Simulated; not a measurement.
## KYbS$_{2}$: single-point calculation (part 1 of 2)

KYbS$_{2}$ (R-3m, 4 atoms in the cell), computed with DFT PBE+U+J, scalar-relativistic, plane waves, PAW, U = 6 eV, J = 0.7 eV on Yb atom 2 f, spin-polarised.

The structure was built on a prototype by a generator; it need not be a known phase. It belongs to a series of runs on one base structure; here: from atoms, default search.

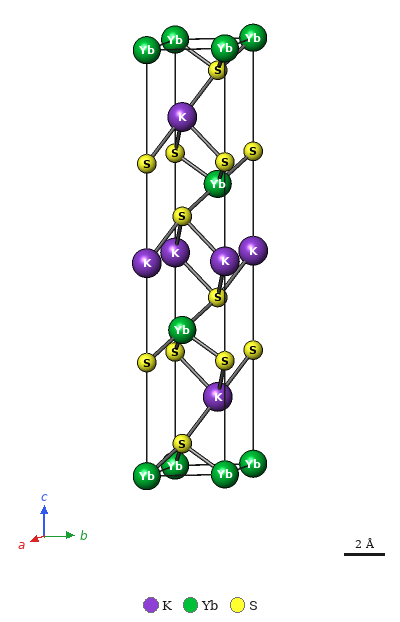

Fig. 1: The input geometry (ball-and-stick view of the cell 3 times as large as that of the calculation, set on its symmetry axes, seen slightly off an axis).

### Key numbers

```tsv
quantity	value
outcome	converged
space group (tolerance 0.01 Å)	R-3m (166)
electrons treated	45
free energy	−17142.5942 eV
Fermi energy	6.951 eV
gap on the k-point mesh	none (metallic)
net moment of the cell	0.99 μB
integrated absolute moment	1.01 μB
pressure	1.76 GPa
largest force (length of the vector)	0.040 eV/Å
hardware	4 threads of Arm Neoverse V1, 24 GiB of memory available, shared host
wall time	57 s (CPU time 3.6 min)
peak memory	1.2 GiB
```

DFT+U on an f shell has many self-consistent states, and spin–orbit coupling is left out here.

### The input
```yaml
crystal:
  lattice:
    - [1.98798937, 1.1477662, 7.21716004]
    - [-1.98798937, 1.1477662, 7.21716004]
    - [0.0, -2.2955324, 7.21716004]
  atoms:
    - { symbol: K, position: [0.5, 0.5, 0.5] }
    - { symbol: Yb, position: [0.0, 0.0, 0.0], spin: 1.0 }
    - { symbol: S, position: [0.2667, 0.2667, 0.2667] }
    - { symbol: S, position: [0.7333, 0.7333, 0.7333] }
basis:
  ecutwfc: 420
  ecutrho_ratio: 4
kpoints:
  mp_grid: { grid: [6, 6, 6] }
hamiltonian:
  xc: pbe
  hubbard: { sites: [{ site: 1, l: f, u: 6.0, j: 0.7 }] }
scf:
  occupations: { method: gaussian, width: 0.05 }
output:
  forces: true
  stress: true
  eigenvalues: true
  populations: true
  hubbard: { sites: [{ site: 1, l: f }] }
  write_density: true
  write_potential: true
  elf: true
  volumetric_format: npy
magnetization:
  spin_polarized: true
```

Launch command:
```bash
dft run input.yaml --threads 4 --pin off --max-ram 6144MiB --backend cpu --events-out ev --progress --plain --runs-dir out
```

### The program's output
```
basis.fft_grid_basis auto: the FFT boxes are laid along the combinations [[1, -1, 0], [0, 1, 0], [0, -1, 1]] of the cell's own vectors, 3.976, 7.573 and 3.976 Å long. The dense box has 27×54×27 points. Along the cell's own vectors, as sized, it would have 54×54×54, 4.00 times as many. Of the 12 symmetry operations that the crystal satisfies within crystal.symmetry.tolerance (time reversal apart; of a slab, those that keep its plane) the dense box along the cell's own vectors carries 12, and the one as laid loses 8 of those. basis.fft_grid_basis: typed keeps the cell's own vectors: state it where this run's energies or levels are differenced outside the engine with another run's, or held beside a run that keeps those vectors. Those combinations have planes normal to reciprocal vector 3, as the cell's own vectors have. Each planar average written beside output.write_density, output.write_potential has a row for each plane of the box: 27. The volumetric files lie along those combinations, not along the cell's own vectors: a cube or XSF file states them, and fields.json those of NumPy files.
K: projections on atomic orbitals take those of the free atom [Ne] 3s2 3p6 4s1, of charge +0.00 (hamiltonian.pseudopotentials.projection_atoms); the dataset's partial waves leave at most 2.3e-7 of an orbital's norm unspanned inside its sphere
Yb: projections on atomic orbitals take those of the free atom [Kr 4d10] 4f14 5s2 5p6 5d0 6s2, of charge +0.00 (hamiltonian.pseudopotentials.projection_atoms); the dataset's partial waves leave at most 1.5e-4 of an orbital's norm unspanned inside its sphere
S: projections on atomic orbitals take those of the free atom [Ne] 3s2 3p4, of charge +0.00 (hamiltonian.pseudopotentials.projection_atoms); the dataset's partial waves leave at most 1.6e-7 of an orbital's norm unspanned inside its sphere
Engine: dft, aarch64-unknown-linux-gnu
Pseudopotentials: kind: paw
Pseudopotential: K, paw, valence charge 9, recommended cutoff 420 eV (normal), K.paw
Pseudopotential: Yb, paw, valence charge 24, recommended cutoff 420 eV (normal), Yb.paw
Pseudopotential: S, paw, valence charge 6, recommended cutoff 420 eV (normal), S.paw
Functional definition: PBE
  parameter kappa = 0.804
  parameter beta = 0.06672455060314922
  exchange = pbe_x(kappa = kappa, mu = beta*pi^2/3)
  correlation = pbe_c(beta = beta)
Crystal: 4 atoms, lattice volume = 98.806 Å³
Basis set: ecut = 420 eV, 1981 PW (Γ), FFT grids on a1−a2, a2, −a2+a3, exchange–correlation on 54×108×54 points (8 copies of the dense FFT grid, shifted against one another)
Bands: 28, of which v1, the nominal top of the filled ones, is band 23 counted from 1 (22 counted from 0)
Symmetry: 12 space group operations
Space group: R-3m (ITA 166), of the structure as read, at distance tolerance 4.6e-5 Å
Magnetic group: BNS 166.97 (UNI 1327), of the structure as read, at distance tolerance 4.6e-5 Å
k-points: 32 of 216
Non-local potential: K, projectors of the file, l = 0: 3, l = 1: 2, l = 2: 2
Non-local potential: Yb, projectors of the file, l = 0: 3, l = 1: 2, l = 2: 2, l = 3: 3
Non-local potential: S, projectors of the file, l = 0: 2, l = 1: 2, l = 2: 2
PAW form: soft (Blöchl's): semilocal exchange-correlation on the pseudo side does not see the compensation charge
PAW one-centre angular grid: K, 110 points (default); XC on 64 Gauss nodes
PAW one-centre angular grid: Yb, 590 points (default); XC on 64 Gauss nodes
PAW one-centre angular grid: S, 110 points (default); XC on 64 Gauss nodes
Initial density: superposition of atomic densities (chi_scale 0.1, normalization cell, long waves kept (reshape's long-wave potential 0.18 eV rms))
Starting moments: Σ|m| = 1 μB on 1 of 4 sites
Initial wavefunctions: pseudopotential atomic-orbital guess
Functional: x = pbe(κ = 0.804, μ = 0.2195149727645171), c = pbe(β = 0.06672455060314922)
SCF iter   1: F=—  HF=-17143.109844 eV  |F-HF|=—  |Δ(HF+E_count)|=         —  Δρ=3.77e-2 (↑2.52e-2 ↓3.77e-2)  dr2=7.09e0  dr2_m=8.74e-2  M=1.000 μB ∫|m|=1.000 μB  β_m=0.30  ethr=3.10e-3  ⟨swp⟩=8.9  Hψ=9546  notcnv=0
preconditioner: auto → Kerker (q_TF=auto, 2.393 Å⁻¹)  [metal: Δε(μ)=0.003 eV  Ē_g=11.730 eV  σ=0.050 eV  W_gap=0.04  n_scr=28 (ndim 8)  ℏωp=23.9 eV  f_vac=0.000  D(μ)=7.95/eV (n_scr^D=98)]
spin=Collinear: Kerker preconditioning applied to the charge; magnetization (m = ρ↑ − ρ↓) channel mixes plain (no charge-response kernel on spin).
SCF iter   2: F=—  HF=-17143.250852 eV  |F-HF|=—  |Δ(HF+E_count)|=   1.41e-1  Δρ=6.21e-2 (↑1.52e-2 ↓6.21e-2)  dr2=3.61e0  dr2_m=1.03e0  M=0.303 μB ∫|m|=0.308 μB  β_m=0.30  ethr=3.10e-3  ⟨swp⟩=3.5  Hψ=4186  notcnv=0  defer=71
SCF iter   3: F=—  HF=-17142.693332 eV  |F-HF|=—  |Δ(HF+E_count)|=   5.58e-1  Δρ=3.33e-2 (↑1.45e-2 ↓3.33e-2)  dr2=4.14e0  dr2_m=1.27e-1  M=0.958 μB ∫|m|=0.959 μB  β_m=1.00  ethr=3.10e-3  ⟨swp⟩=3.6  Hψ=4183  notcnv=0  defer=103
SCF iter   4: F=—  HF=-17142.220469 eV  |F-HF|=—  |Δ(HF+E_count)|=   4.73e-1  Δρ=3.76e-2 (↑1.55e-2 ↓3.76e-2)  dr2=6.27e-1  dr2_m=5.96e-1  M=0.435 μB ∫|m|=0.462 μB  β_m=0.30  ethr=3.10e-3  ⟨swp⟩=3.9  Hψ=4309  notcnv=0  defer=64
SCF iter   5: F=—  HF=-17142.222376 eV  |F-HF|=—  |Δ(HF+E_count)|=   1.91e-3  Δρ=1.68e-2 (↑1.13e-2 ↓1.68e-2)  dr2=1.00e-1  dr2_m=1.70e-1  M=0.515 μB ∫|m|=0.539 μB  β_m=0.30  ethr=1.39e-3  ⟨swp⟩=2.2  Hψ=2565  notcnv=0  defer=66
SCF iter   6: F=—  HF=-17142.229621 eV  |F-HF|=—  |Δ(HF+E_count)|=   7.25e-3  Δρ=8.96e-3 (↑8.96e-3 ↓7.25e-3)  dr2=1.49e-2  dr2_m=5.66e-2  M=0.573 μB ∫|m|=0.594 μB  β_m=0.30  ethr=2.23e-4  ⟨swp⟩=3.8  Hψ=3125  notcnv=0  defer=71
SCF iter   7: F=—  HF=-17142.355583 eV  |F-HF|=—  |Δ(HF+E_count)|=   1.26e-1  Δρ=3.07e-2 (↑7.06e-3 ↓3.07e-2)  dr2=1.41e0  dr2_m=1.37e-1  M=0.911 μB ∫|m|=0.929 μB  β_m=1.00  ethr=3.31e-5  ⟨swp⟩=2.4  Hψ=3562  notcnv=0  defer=70
SCF iter   8: F=—  HF=-17142.522978 eV  |F-HF|=—  |Δ(HF+E_count)|=   1.67e-1  Δρ=3.21e-2 (↑1.34e-2 ↓3.21e-2)  dr2=2.26e0  dr2_m=8.02e-2  M=1.000 μB ∫|m|=1.031 μB  β_m=1.00  ethr=3.31e-5  ⟨swp⟩=3.6  Hψ=4881  notcnv=0  defer=64
SCF iter   9: F=—  HF=-17143.128948 eV  |F-HF|=—  |Δ(HF+E_count)|=   6.06e-1  Δρ=3.32e-2 (↑2.42e-2 ↓3.32e-2)  dr2=3.60e0  dr2_m=1.89e-2  M=1.000 μB ∫|m|=1.039 μB  β_m=1.00  ethr=3.31e-5  ⟨swp⟩=2.8  Hψ=3340  notcnv=0  defer=64
SCF iter  10: F=—  HF=-17143.116572 eV  |F-HF|=—  |Δ(HF+E_count)|=   1.24e-2  Δρ=2.47e-2 (↑2.38e-2 ↓2.47e-2)  dr2=2.67e0  dr2_m=2.61e-4  M=1.000 μB ∫|m|=1.036 μB  β_m=0.30  ethr=3.31e-5  ⟨swp⟩=3.6  Hψ=4681  notcnv=0  defer=73
Mixer restart at iter 10: flushing history
spin-set hold released at iteration 10 (site moments contracting): the magnetisation degrees of freedom join the quasi-Newton model from the next iteration; the mixer history was flushed
SCF iter  11: F=—  HF=-17142.728092 eV  |F-HF|=—  |Δ(HF+E_count)|=   3.88e-1  Δρ=1.14e-2 (↑1.14e-2 ↓3.41e-3)  dr2=3.95e-1  dr2_m=1.89e-2  M=0.998 μB ∫|m|=1.022 μB  β_m=0.33  ethr=3.31e-5  ⟨swp⟩=4.6  Hψ=6349  notcnv=0  defer=78
SCF iter  12: F=—  HF=-17142.688007 eV  |F-HF|=—  |Δ(HF+E_count)|=   4.01e-2  Δρ=8.99e-3 (↑8.99e-3 ↓8.71e-3)  dr2=5.16e-1  dr2_m=1.30e-4  M=1.000 μB ∫|m|=1.025 μB  β_m=0.21  ethr=3.31e-5  ⟨swp⟩=3.5  Hψ=4853  notcnv=0  defer=64
SCF iter  13: F=—  HF=-17142.620272 eV  |F-HF|=—  |Δ(HF+E_count)|=   6.77e-2  Δρ=3.57e-3 (↑3.57e-3 ↓2.65e-3)  dr2=6.78e-2  dr2_m=4.14e-3  M=1.000 μB ∫|m|=1.021 μB  β_m=0.44  ethr=3.31e-5  ⟨swp⟩=3.9  Hψ=4652  notcnv=0  defer=65
SCF iter  14: F=—  HF=-17142.591047 eV  |F-HF|=—  |Δ(HF+E_count)|=   2.92e-2  Δρ=1.88e-3 (↑1.88e-3 ↓1.27e-3)  dr2=3.01e-2  dr2_m=5.50e-4  M=1.000 μB ∫|m|=1.021 μB  β_m=0.58  ethr=3.31e-5  ⟨swp⟩=2.8  Hψ=4059  notcnv=0  defer=65
SCF iter  15: F=—  HF=-17142.599977 eV  |F-HF|=—  |Δ(HF+E_count)|=   8.93e-3  Δρ=1.17e-2 (↑7.53e-4 ↓1.17e-2)  dr2=1.35e-1  dr2_m=3.22e-2  M=0.942 μB ∫|m|=0.962 μB  β_m=0.75  ethr=3.31e-5  ⟨swp⟩=2.9  Hψ=3579  notcnv=0  defer=65  recentre
SCF iter  16: F=—  HF=-17142.594390 eV  |F-HF|=—  |Δ(HF+E_count)|=   5.59e-3  Δρ=2.10e-3 (↑8.45e-4 ↓2.10e-3)  dr2=9.89e-3  dr2_m=5.05e-4  M=0.998 μB ∫|m|=1.019 μB  β_m=0.69  ethr=3.31e-5  ⟨swp⟩=3.0  Hψ=3907  notcnv=0  defer=64
SCF iter  17: F=—  HF=-17142.594099 eV  |F-HF|=—  |Δ(HF+E_count)|=   2.91e-4  Δρ=1.15e-3 (↑2.01e-4 ↓1.15e-3)  dr2=1.54e-3  dr2_m=3.41e-4  M=0.988 μB ∫|m|=1.010 μB  β_m=0.85  ethr=2.20e-5  ⟨swp⟩=1.3  Hψ=2027  notcnv=0  defer=64
SCF iter  18: F=—  HF=-17142.594209 eV  |F-HF|=—  |Δ(HF+E_count)|=   1.10e-4  Δρ=3.95e-4 (↑7.73e-5 ↓3.95e-4)  dr2=2.23e-4  dr2_m=3.05e-5  M=0.994 μB ∫|m|=1.017 μB  β_m=0.85  ethr=3.43e-6  ⟨swp⟩=2.0  Hψ=3135  notcnv=0  defer=64
SCF iter  19: F=—  HF=-17142.594256 eV  |F-HF|=—  |Δ(HF+E_count)|=   4.72e-5  Δρ=7.57e-4 (↑6.01e-5 ↓7.57e-4)  dr2=6.61e-4  dr2_m=1.24e-4  M=0.995 μB ∫|m|=1.018 μB  β_m=0.93  ethr=4.95e-7  ⟨swp⟩=2.5  Hψ=2758  notcnv=0  defer=64  recentre
SCF iter  20: F=—  HF=-17142.594237 eV  |F-HF|=—  |Δ(HF+E_count)|=   1.96e-5  Δρ=3.68e-4 (↑4.40e-5 ↓3.68e-4)  dr2=1.71e-4  dr2_m=2.63e-5  M=0.994 μB ∫|m|=1.017 μB  β_m=0.96  ethr=4.95e-7  ⟨swp⟩=2.0  Hψ=2196  notcnv=0  defer=64
SCF iter  21: F=—  HF=-17142.594230 eV  |F-HF|=—  |Δ(HF+E_count)|=   6.22e-6  Δρ=7.33e-5 (↑1.01e-5 ↓7.33e-5)  dr2=5.78e-6  dr2_m=1.21e-6  M=0.993 μB ∫|m|=1.017 μB  β_m=0.98  ethr=3.79e-7  ⟨swp⟩=1.8  Hψ=2735  notcnv=0  defer=64
SCF iter  22: F=—  HF=-17142.594233 eV  |F-HF|=—  |Δ(HF+E_count)|=   3.08e-6  Δρ=8.47e-5 (↑6.59e-6 ↓8.47e-5)  dr2=8.58e-6  dr2_m=1.45e-6  M=0.993 μB ∫|m|=1.017 μB  β_m=0.98  ethr=1.29e-8  ⟨swp⟩=1.3  Hψ=1957  notcnv=0  defer=64
iter 23 did not close the SCF: its close was put off for a magnetic moment that had not settled (scf_convergence_deferred on its scf_iter line)
SCF iter  23: F=-17142.594233 eV  HF=-17142.594233 eV  |F-HF|=2.45e-8  |Δ(HF+E_count)|=   6.93e-7  Δρ=5.55e-6 (↑9.12e-7 ↓5.55e-6)  dr2=3.93e-8  dr2_m=6.51e-9  M=0.993 μB ∫|m|=1.017 μB  β_m=0.99  ethr=2.22e-10  ⟨swp⟩=16.4  Hψ=18572  notcnv=0
iter 24 did not close the SCF: its close was put off for a magnetic moment that had not settled (scf_convergence_deferred on its scf_iter line)
SCF iter  24: F=-17142.594233 eV  HF=-17142.594233 eV  |F-HF|=3.72e-8  |Δ(HF+E_count)|=   2.24e-9  Δρ=5.43e-6 (↑5.22e-7 ↓5.43e-6)  dr2=3.55e-8  dr2_m=6.13e-9  M=0.993 μB ∫|m|=1.017 μB  β_m=0.98  ethr=8.74e-11  ⟨swp⟩=6.6  Hψ=12588  notcnv=0
SCF iter  25: F=-17142.594233 eV  HF=-17142.594233 eV  |F-HF|=1.71e-8  |Δ(HF+E_count)|=  9.68e-10  Δρ=3.76e-6 (↑3.02e-7 ↓3.76e-6)  dr2=1.72e-8  dr2_m=2.96e-9  M=0.993 μB ∫|m|=1.017 μB  ethr=7.89e-11  ⟨swp⟩=6.2  Hψ=10861  notcnv=0
SCF 1 converged in 25 iterations: F = -17142.594233 eV  dr2 = 1.72e-8
  greatest PAW one-centre occupation: 0.997 electrons in one spin orbital (limit 2), on the Yb atom at site 1 (counted from 0), in its partial waves of l = 0
Symmetry: 4 space group operations
```
